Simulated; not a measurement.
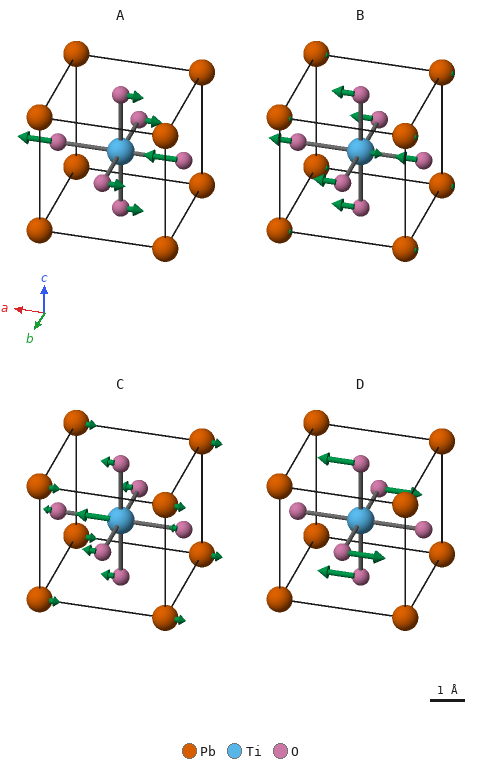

Four optical modes of solid TiPbO$_{3}$ (a generated structure) at a fixed volume at the zone centre, in no order (one member of each degenerate set). The green arrows give the relative displacements of the atoms. A ball-and-stick model of the cell of the calculation, seen from a free direction. Only the shorter bonds are drawn.

These are results of DFT PBE+D3(BJ), scalar-relativistic, plane waves, PAW, not measurements. (plane-wave cutoff 420 eV; k-point mesh 8 × 8 × 8; occupations fixed; no spin polarisation)

Frequencies are those without the non-analytic (LO–TO) term.

### Rank the modes by frequency, softest first.

B (165i cm⁻¹), C (100 cm⁻¹), D (233 cm⁻¹), A (478 cm⁻¹). B, T₁u: The O sublattice moves against the Ti and Pb sublattices, along a; it stretches short O–Ti bonds (1.97 Å); the kinetic energy is shared as O 77 %, Ti 19 %, Pb 4 %. C, T₁u: All motion is along a; it stretches short O–Ti bonds (1.97 Å); the kinetic energy is shared as Ti 65 %, Pb 27 %, O 8 %. D, T₂u: The Pb and Ti atoms stay at rest; all motion is along a; atoms of one kind move against one another, with no net shift of their sublattice. A, T₁u: The Pb and Ti atoms hardly move; all motion is along a; atoms of one kind move against one another, with no net shift of their sublattice; it stretches short O–Ti bonds (1.97 Å).

Cost: the PBE+D3(BJ) phonon run behind this took 59 s on 2 threads of Intel Xeon 6975P-C (Granite Rapids), with a peak memory of 1.4 GiB. Command: `dft run input.yaml --threads 2 --pin off --max-ram 7168MiB --backend cpu --events-out ev --progress --plain --runs-dir out`. The host was shared, and the program was a development build.
